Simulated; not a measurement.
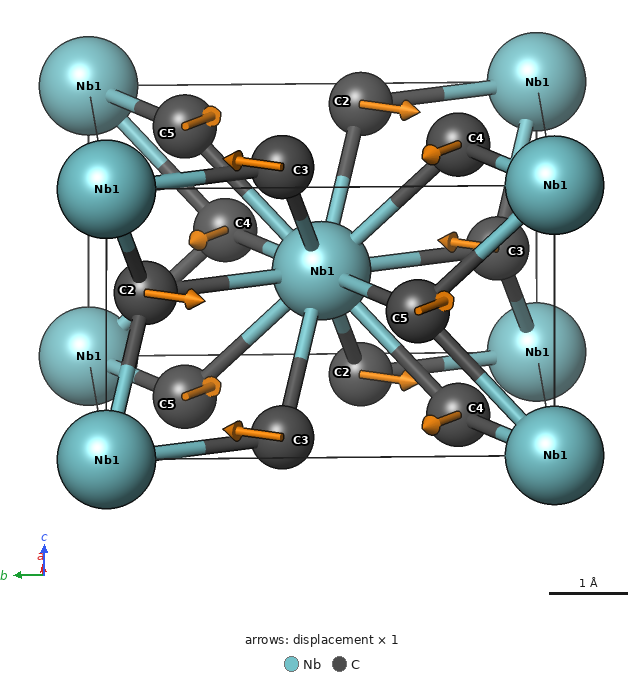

A relaxation of a crystal of NbC₄ (a generated structure, set up in I4/m) (coarse preliminary run). The starting structure is drawn; orange arrows show the displacements (the part carried along by the change of the cell is left out), at their true length.

A ball-and-stick model of the conventional cell (2 times the calculation's cell), seen from a free direction. Lengths and directions refer to the drawn axes.

Level of theory: DFT PBE, scalar-relativistic, plane waves, PAW. Settings: plane-wave cutoff 420 eV; k-point mesh 6 × 6 × 6; occupations gaussian; smearing width 0.1 eV; no spin polarisation; cell and atoms relaxed; force threshold 0.04 eV/Å; at most 70 steps.

> Which element moves most?

Carbon: up to 0.92 Å, against 0.00 Å for niobium.

> What did the optimiser do to the structure, and how much energy did it gain?

Over 12 accepted moves (14 points after the start) the energy falls by 2401 meV per atom. The largest force component goes from 0.99 to 0.0037 eV/Å. Pressure: −38.08 GPa at the start and 0.12 GPa at the end. At 2 points the geometry stayed and the basis and grid were re-selected for the new cell (energy shift of 4.8 meV per atom at most each time). The largest moves relative to the cell, 0.92 Å, are those of C2, C3, C4 and C5. C2 goes along [−2 −3 0]. Nb stays in place. The drawn cell changes as follows: a = b 5.808 → 6.309 Å (+8.6 %), c 3.598 → 2.589 Å (−28.0 %); the volume changes by −15.1 %. Some distances before and after: C2–C3 2.575 → 1.396 Å, Nb1–Nb1 3.598 → 2.589 Å, Nb1–C2 2.575 → 2.357 Å, Nb1–C2 (another image) 2.596 → 2.492 Å. New near contacts form, among them: C2–C3 (2.57 → 1.40 Å), C4–C5 (2.57 → 1.40 Å). Among the angles between lasting bonds that change: Nb1–C2–Nb1 120.3° → 146.7°, Nb1–C2–Nb1 88.6° → 66.6°. The space group (tolerance 0.01 Å) goes from I4/m (No. 87) to I4/mmm (No. 139).

Time and hardware: the PBE cell relaxation behind this (5 atoms in its input) took 72 s of wall time on one thread of Arm Neoverse N1, with a peak memory of 0.35 GiB. The command was `dft run input.yaml --threads 1 --pin off --max-ram 2560MiB --backend cpu --events-out ev --progress --plain --runs-dir out`. The host was shared, so the time is rough. The program was a development build.
